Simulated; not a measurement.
## Single-point calculation of HfS2

The run: single-point calculation of HfS2 (P-3m1, 3 atoms in the cell). Method and program: DFT, PBEsol, plane waves, PAW.

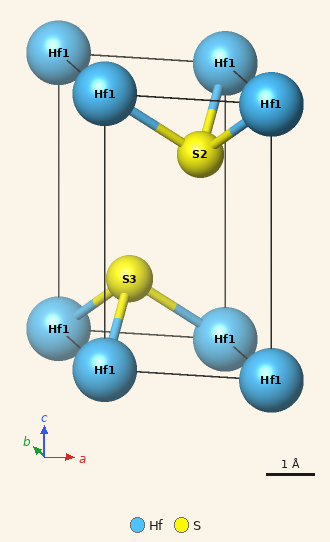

Fig. 1: The input geometry (ball-and-stick view of the cell of the calculation, seen slightly off an axis; atoms are numbered from 1 in the order of the input).

Input
```yaml
crystal:
  lattice:
    - [3.5935209338, 0.0, 0.0]
    - [-1.7967604669, 3.1120804177, 0.0]
    - [0.0, 0.0, 5.9459569736]
  atoms:
    - { symbol: Hf, position: [0.0, 0.0, 0.0], spin: 2.0 }
    - { symbol: S, position: [0.6666666667, 0.3333333333, 0.7563283161] }
    - { symbol: S, position: [0.3333333333, 0.6666666667, 0.2436716839] }
kpoints:
  mp_grid: { grid: [8, 8, 4] }
scf:
  occupations: { method: fermi_dirac, width: 0.02 }
  max_iter: 75
hamiltonian:
  xc: pbesol
  pseudopotentials: { kind: paw }
output:
  forces: true
  stress: true
  eigenvalues: true
  populations: true
```

Hardware: 1 thread of Intel Xeon (Granite Rapids), 64 GiB of memory available, shared host.

Run as:
```bash
dft run input.yaml --threads 1 --pin off --max-ram 3072MiB --backend cpu --events-out ev --progress --plain --runs-dir out
```

Log
```
Error: inconsistent input (magnetization.spin_polarized): false but per-atom `spin:`, `per_species`, `initial_magnetization`, `magnetic_field`, or `spin_locking` is set
```

What the run reported

| quantity | value |
| --- | --- |
| outcome | refused by the program |
| space group (tolerance 0.01 Å) | P-3m1 (164) |

The input was spoiled on purpose: a moment without spin polarisation (`magnetization` and `crystal.atoms[0].spin`). The program refused the input: “inconsistent input (magnetization.spin_polarized): false but per-atom `spin:`, `per_species`, `initial_magnetization`, `magnetic_field`, or `spin_locking` is set”

Run time: the run behind this (3 atoms in its input) lasted 0.02 s of wall time on one thread of Intel Xeon 6975P-C (Granite Rapids). The machine was shared, so the time is rough. The program was a development build.
